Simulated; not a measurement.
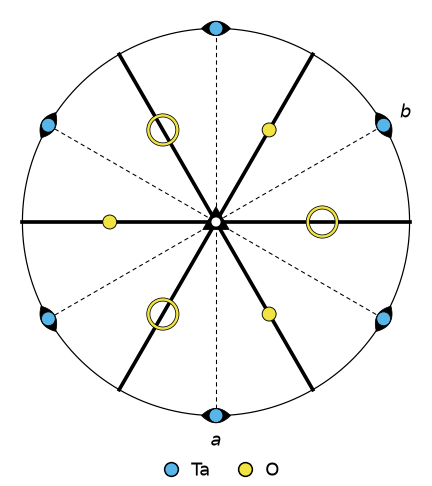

Directions from one tantalum atom at (2/3, 1/3, 5/6) to its bonded neighbours, in stereographic projection down c (filled: above the plane of the page or in it, open: below). Crystal: TaO2, coordinates from a relaxation with DFT PBE+D3(BJ), scalar-relativistic, plane waves, PAW; the starting structure was generated, so it need not be a known form of this composition. The drawing is computed from the coordinates (standard cell, symmetry found to 0.002 Å).

Neighbours are counted up to 3.13 Å for Ta, 2.66 Å for O. The symmetry elements of the site are drawn in: heavy lines are mirror planes (a heavy rim: a mirror in the plane of the page); lens, triangle, square and hexagon are 2-, 3-, 4- and 6-fold axes, a lens in an open square is −4, a triangle in an open hexagon −6; thin dashed diameters join the ends of axes that lie in the page; a small open circle marks inversion.

```
Ta O
1.0
     3.03605    0.00000    0.00000
    -1.51803    2.62930    0.00000
     0.00000    0.00000   14.03540
Ta O
3 6
Direct
  0.66667 0.33333 0.83333
  0.33333 0.66667 0.16667
  0.00000 0.00000 0.50000
  0.00000 0.00000 0.75389
  0.33333 0.66667 0.91278
  0.66667 0.33333 0.08722
  0.00000 0.00000 0.24611
  0.33333 0.66667 0.42055
  0.66667 0.33333 0.57945
```

How many neighbours are there, and at what angles?

12: 6 O at 2.08 Å, 6 Ta at 3.04 Å. Angles between bonds: 43° (12×), 60° (6×), 86° (6×), 90° (12×), 94° (6×), 120° (6×), 137° (12×), 180° (6×).

What is the site's symmetry in the crystal?

Point group -3m (D3d), order 12: one threefold axis, three twofold axes, three mirror planes, an inversion centre. In R-3m, No. 166, hexagonal axes this is Wyckoff position 3b.

The PBE+D3(BJ) cell relaxation behind this (3 atoms in its input) took 5.6 min (wall time) on one thread of Arm Neoverse N1, with a peak memory of 0.7 GiB. The command was `dft run input.yaml --threads 1 --pin off --max-ram 2048MiB --backend cpu --events-out ev --progress --plain --runs-dir out`. The host was shared, so the time is rough. The program was a development build.
